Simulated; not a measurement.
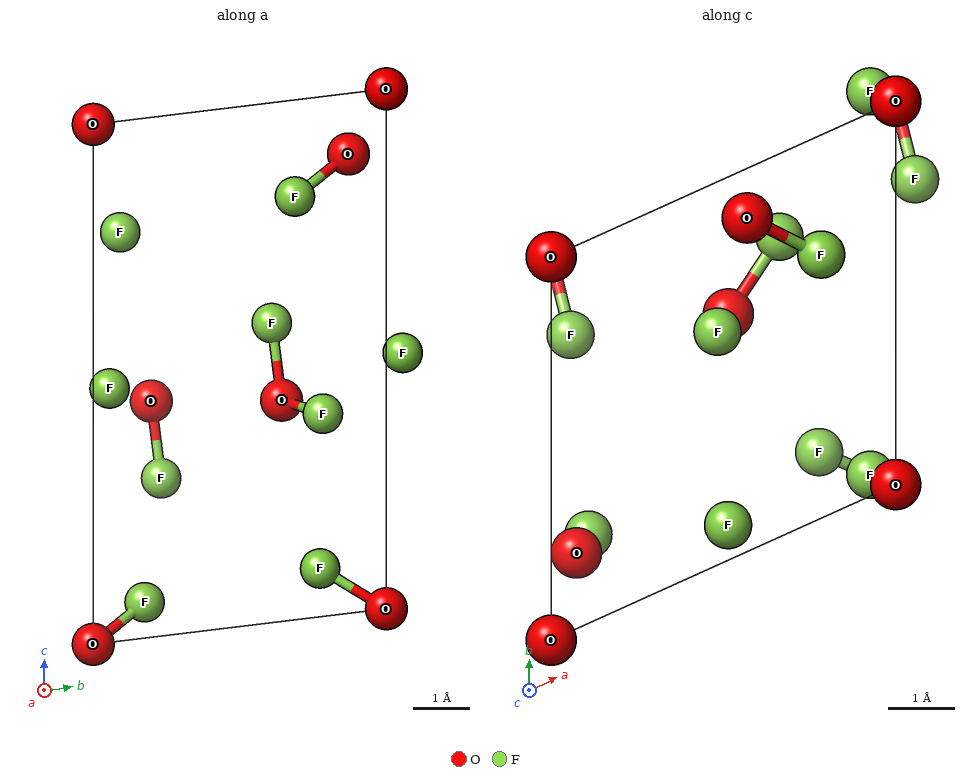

The image is a ball-and-stick drawing of a crystal, viewed along the a axis and along the c axis. One unit cell is framed, with atoms on its boundary repeated.

OF$_{2}$, a = 5.82 Å, b = 5.91 Å, c = 9.54 Å, α = 79.44°, β = 79.80°, γ = 64.48°.

Calculation details: DFT, PBEsol, plane waves, PAW; a kinetic-energy cutoff of 420 eV, k-points about 0.28 Å⁻¹ apart, Fermi-Dirac smearing of 0.05 eV, no spin polarisation.

**Does it come out as a metal, or with a gap?**

An insulator at this level, with a gap of 3.16 eV, indirect, though the smallest direct gap is only 7 meV larger.

The cell started as a structure type filled with these elements by a generator (whether the compound takes this form wasn't checked). The geometry was optimised with DFT, PBEsol, plane waves, PAW.

The PBEsol relaxation behind this (12 atoms in its input) took 6 min of wall time on one NVIDIA H100 GPU, with 2 threads of AMD EPYC 7R13 (Zen 3). The host was shared with other jobs. The program was a development build.
